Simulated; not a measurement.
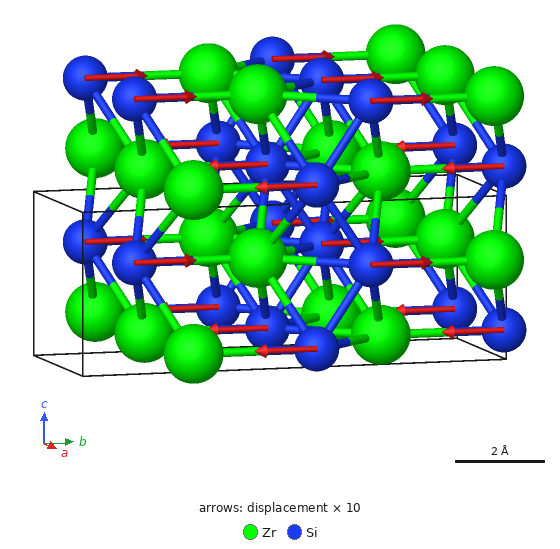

This is a relaxation of solid ZrSi (built on the CrB type). The starting structure is drawn; red arrows show the displacements (the part carried along by the change of the cell is left out), magnified 10 times.

Style: ball-and-stick. Shown: the conventional cell (2 times the calculation's cell), repeated 2 × 1 × 2 with one cell outlined, slightly off an axis. Lengths and directions refer to the drawn axes.

Theory: DFT PBEsol, scalar-relativistic, plane waves, PAW.

The input:
```yaml
crystal:
  lattice:
    - [1.8929909185, -5.0022961952, 0.0]
    - [1.8929909185, 5.0022961952, 0.0]
    - [0.0, 0.0, 3.7305561409]
  atoms:
    - { symbol: Zr, position: [0.85475, 0.14525, 0.25] }
    - { symbol: Zr, position: [0.14525, 0.85475, 0.75] }
    - { symbol: Si, position: [0.564, 0.436, 0.25] }
    - { symbol: Si, position: [0.436, 0.564, 0.75] }
basis:
  ecutwfc: 420
  ecutrho_ratio: 4
kpoints:
  mp_grid: { grid: [10, 10, 8] }
hamiltonian:
  xc: pbesol
scf:
  occupations: { method: gaussian, width: 0.05 }
output:
  forces: true
  stress: true
  eigenvalues: true
relax:
  f_tol: 0.01
  max_steps: 60
  cell: { stress_tol: 0.15 }
```

> Which element moves most?

Silicon: up to 0.15 Å, against 0.00 Å for zirconium.

> Describe the change and its energy.

The largest moves relative to the cell, 0.15 Å, are those of Si3 and Si4. Si4 goes along +b. Zr stays in place. Cell: a 3.786 → 3.735 Å (−1.3 %), b 10.005 → 9.878 Å (−1.3 %), c 3.731 → 3.739 Å (+0.2 %). Volume −2.4 %. Near-neighbour distances that change, for instance: Zr1–Si3 2.909 → 2.725 Å, Si3–Si4 2.263 → 2.435 Å, Zr1–Si3 (another image) 2.822 → 2.896 Å, Zr1–Si4 2.779 → 2.722 Å. The space group stays Cmcm (No. 63). Over 4 accepted moves (6 points after the start) the energy falls by 86.2 meV per atom. Largest force component: 2.2 eV/Å at the start, 0.0066 eV/Å at the end. The pressure goes from −1.84 to 0.02 GPa. The line search rejected the trial step at point 1 of the run, counted from 0. The SCF was repeated once at an unchanged geometry on a basis and grid sized afresh for the cell, which shifted the energy by 0.1 meV per atom at most. The run took of the order of 2.9 core-minutes on a shared host.
